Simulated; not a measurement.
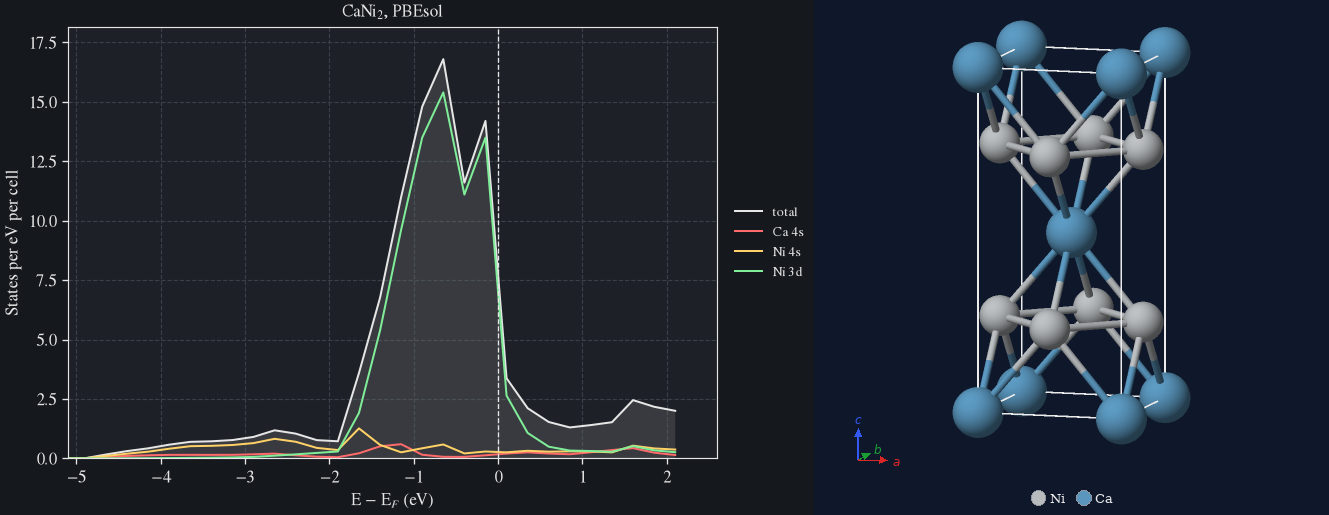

Density of states of CaNi2, space group I4/mmm (No. 139), 3 atoms in the cell, a structure borrowed from another compound, beside the structure. Computed with an electronic-structure code: DFT with PBEsol, PAW plane waves, no spin polarisation, 7×7×7 k mesh, 420 eV cutoff. Energies are counted from the Fermi level. The partial curves are projected on Löwdin-orthogonalised atomic shells; they sum to less than the total at higher energies, where shells without a projector contribute.

It is a metal. The density of states at the Fermi level isn't well fixed here: it changes fast, and within 0.3 eV it runs from 2.4 to 14 per eV and cell. Over the range shown, the centre of the Ni 3d weight lies 0.6 eV below the Fermi level, and about 90 % of the shell is filled. The tallest peak in the window is at −0.7 eV; by projected weight it is Ni 3d almost alone.

The run has no spin polarisation, so a magnetic state may lie lower. The structure was built from a prototype or by substitution, so it need not be a known phase. The cell is at −12 GPa in this functional.

Timing: the run behind this (3 atoms in its input) took 17 s of wall time on one thread (processor not recorded). The program was a development build.
